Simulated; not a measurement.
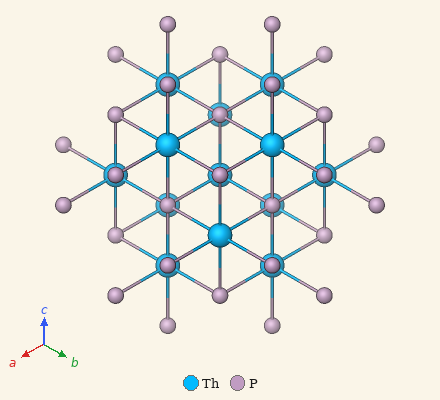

ThP (Fm-3m, No. 225): the input geometry of an electronic-structure calculation (not necessarily at equilibrium).

```cif
data_structure
_symmetry_space_group_name_H-M 'P 1'
_symmetry_Int_Tables_number 1
_cell_length_a 5.8688
_cell_length_b 5.8688
_cell_length_c 5.8688
_cell_angle_alpha 90.000
_cell_angle_beta 90.000
_cell_angle_gamma 90.000
_cell_volume 202.14
loop_
_atom_site_label
_atom_site_type_symbol
_atom_site_fract_x
_atom_site_fract_y
_atom_site_fract_z
_atom_site_occupancy
Th1 Th 0.50000 0.00000 0.00000 1
P1 P 0.00000 0.00000 0.00000 1
Th2 Th 0.50000 0.50000 0.50000 1
P2 P 0.00000 0.50000 0.50000 1
Th3 Th 0.00000 0.00000 0.50000 1
P3 P 0.50000 0.00000 0.50000 1
Th4 Th 0.00000 0.50000 0.00000 1
P4 P 0.50000 0.50000 0.00000 1
```

**What will an iDPC-like image along [111] show? Simulated as the projected potential of neutral atoms (B = 0.8 Å²) blurred by a 0.85 Å probe, the thin-sample limit of integrated differential phase contrast. Shot noise was added.**

The columns repeat on a hexagonal net with a repeat of 2.40 Å (plane group p6mm). All columns are alike (Th + P). The shortest distance between visible columns is 2.40 Å in projection. Along the beam the structure repeats every 10.17 Å (by the cell; the image doesn't show it).

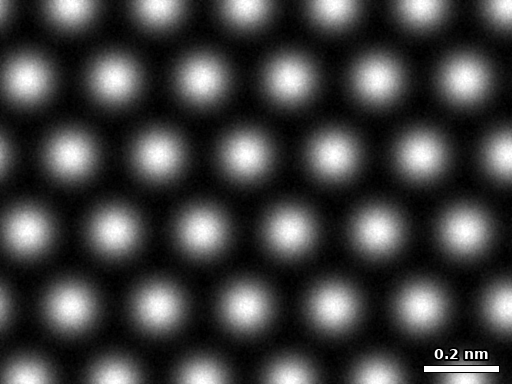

The simulated image.

Run time: the r2SCAN single point behind this (2 atoms in its input) took 9.6 s of wall time on 2 threads (processor not recorded). The program was a development build.
